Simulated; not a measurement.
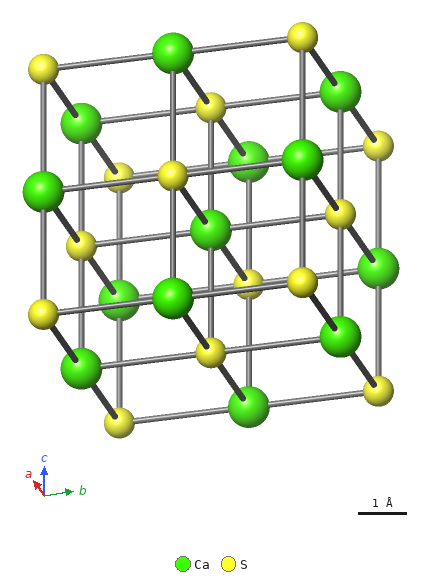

Phonons of a crystal of CaS (a generated structure), at the zone centre. Style: ball-and-stick. Shown: the conventional cell (4 times the calculation's cell), from a free direction. Lengths and directions refer to the drawn axes.

Level of theory: DFT PBE, scalar-relativistic, plane waves, PAW.

Input file:
```yaml
crystal:
  lattice:
    - [0.0, 2.8559026101, 2.8559026101]
    - [2.8559026101, 0.0, 2.8559026101]
    - [2.8559026101, 2.8559026101, 0.0]
  atoms:
    - { symbol: Ca, position: [0.5, 0.5, 0.5] }
    - { symbol: S, position: [0.0, 0.0, 0.0] }
basis:
  ecutwfc: 420
kpoints:
  mp_grid: { grid: [8, 8, 8] }
hamiltonian:
  xc: pbe
scf:
  occupations: { method: fixed }
output:
  eigenvalues: true
phonons:
  method: dfpt
  dielectric: true
  rigid_motions: translations
  eigenvectors: true
  qmesh: [4, 4, 4]
  temperatures: { t_max: 1000, t_step: 100 }
  qpath:
    path:
      - [[0.0, 0.0, 0.0], [0.5, 0.0, 0.5], [0.625, 0.25, 0.625]]
      - [[0.375, 0.375, 0.75], [0.0, 0.0, 0.0], [0.5, 0.5, 0.5], [0.5, 0.25, 0.75], [0.5, 0.0, 0.5]]
    npoints: 8
```

Run as
```bash
dft run input.yaml --threads 1 --pin off --max-ram 2048MiB --backend cpu --events-out ev --progress --plain --runs-dir out
```

Frequencies are those without the non-analytic (LO–TO) term.

> Which optical modes does it have, at what frequencies, and is it stable there?

The calculation's cell holds 2 atoms, so there are 3 optical modes, in 1 level. The optical modes span T₁u. No level is unstable.

```
level  symmetry  frequency (cm⁻¹)         activity
    1       T₁u               215  infrared-active
```

The modes drawn as arrows (one member of each degenerate set):

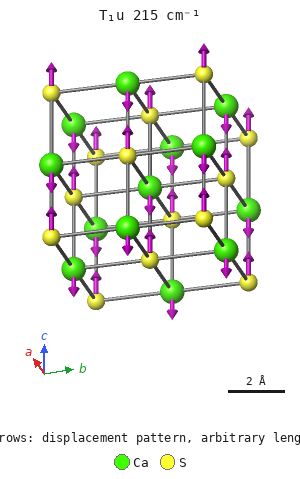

Run time: the PBE phonon run behind this took 4.4 min of wall time on one thread of Arm Neoverse V1, with a peak memory of 0.87 GiB. The host was shared, so the time is rough. The program was a development build.
